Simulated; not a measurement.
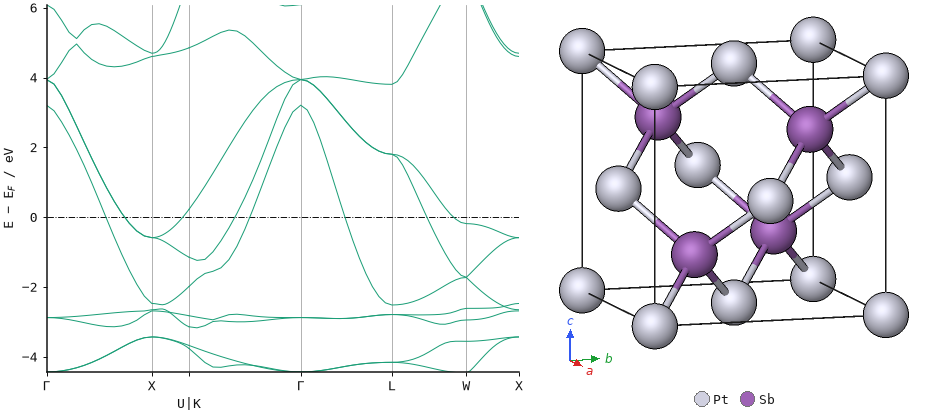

Band structure, beside the structure. Energies are counted from the Fermi level.

Input of the run:

```
crystal:
  lattice:
    - [0.0, 3.0053100785, 3.0053100785]
    - [3.0053100785, 0.0, 3.0053100785]
    - [3.0053100785, 3.0053100785, 0.0]
  atoms:
    - { symbol: Pt, position: [0.0, 0.0, 0.0] }
    - { symbol: Sb, position: [0.25, 0.25, 0.25] }
basis:
  ecutwfc: 420
  ecutrho_ratio: 4
kpoints:
  mp_grid: { grid: [12, 12, 12] }
  band_path:
    path:
      - [[0.0, 0.0, 0.0], [-0.5, -0.5, 0.0], [-0.375, -0.375, 0.25]]
      - [[-0.375, 0.0, 0.375], [0.0, 0.0, 0.0], [0.0, 0.0, 0.5], [-0.5, -0.25, 0.25], [-0.5, -0.5, 0.0]]
    npoints: 14
hamiltonian:
  xc: pbe
scf:
  occupations: { method: gaussian, width: 0.05 }
  n_extra_bands: 11
output:
  forces: true
  stress: true
  eigenvalues: true
  populations: true
  dos: { projected: true, de: 0.02, nscf_kmesh: { grid: [18, 18, 18] } }
  bader: true
  write_density: true
  write_potential: true
  elf: true
  volumetric_format: npy
```

Run as:
```bash
dft run input.yaml --threads 2 --pin off --max-ram 2662MiB --backend cpu --events-out ev --progress --plain --runs-dir out
```

**Is there a gap at the Fermi level?**

A metal: 3 bands cross the Fermi level along this path.

**On which lines of the path do bands cross the Fermi level?**

Bands cross the Fermi level on Γ–X, X–U, K–Γ, Γ–L and L–W, and not on W–X.

The structure was built from a prototype or by substitution, so it need not be a known phase. Spin-orbit coupling is left out, which matters for Pt.

The PBE single point behind this (2 atoms in its input) took 31 s on 2 threads of Arm Neoverse V1, with a peak memory of 0.44 GiB. The host was shared, and the program was a development build.
